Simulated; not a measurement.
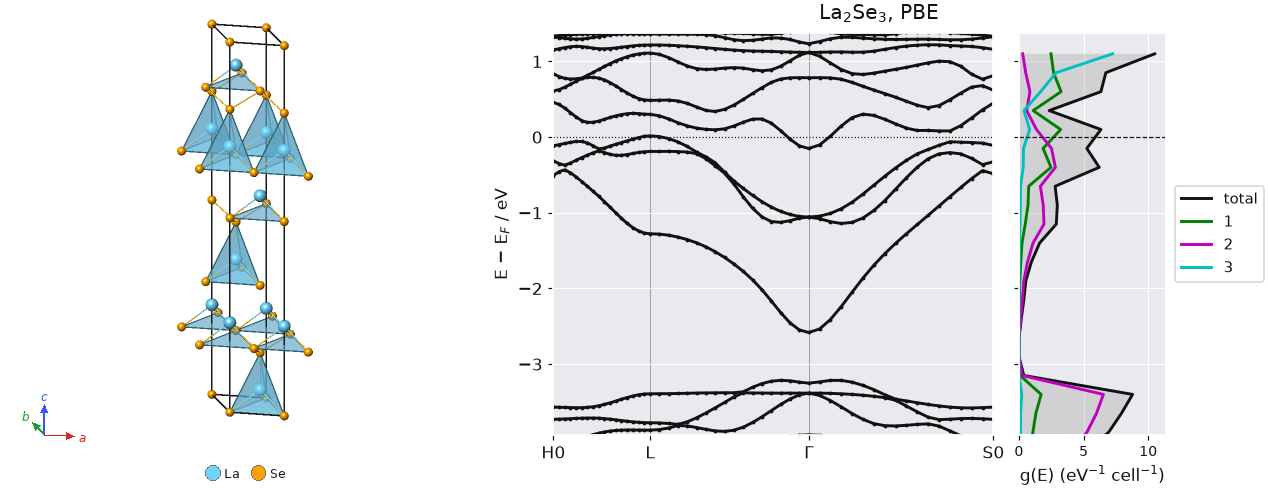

Band structure and density of states, beside the structure. Energies are counted from the Fermi level. The partial curves are projected on Löwdin-orthogonalised atomic shells.

Structure: La₂Se₃, space group R3m (No. 160), 5 atoms in the cell, a structure borrowed from another compound.

Level of theory: DFT with PBE, PAW plane waves, no spin polarisation, 9×9×4 k mesh, 420 eV cutoff, Fermi-Dirac smearing of 0.05 eV.

> Assign each number in the legend. The candidates: La 4f, La 5d, Se 4p.

1 is La 5d; 2 is Se 4p; 3 is La 4f.

> Is there a gap at the Fermi level?

A metal: bands cross the Fermi level along this path.

The structure was built from a prototype or by substitution, so it need not be a known phase. The atoms aren't at rest in this cell (largest force 2.2 eV/Å), so the relaxed material can differ.

The run behind this (5 atoms in its input) took 2.1 min on one thread (processor not recorded). The program was a development build.
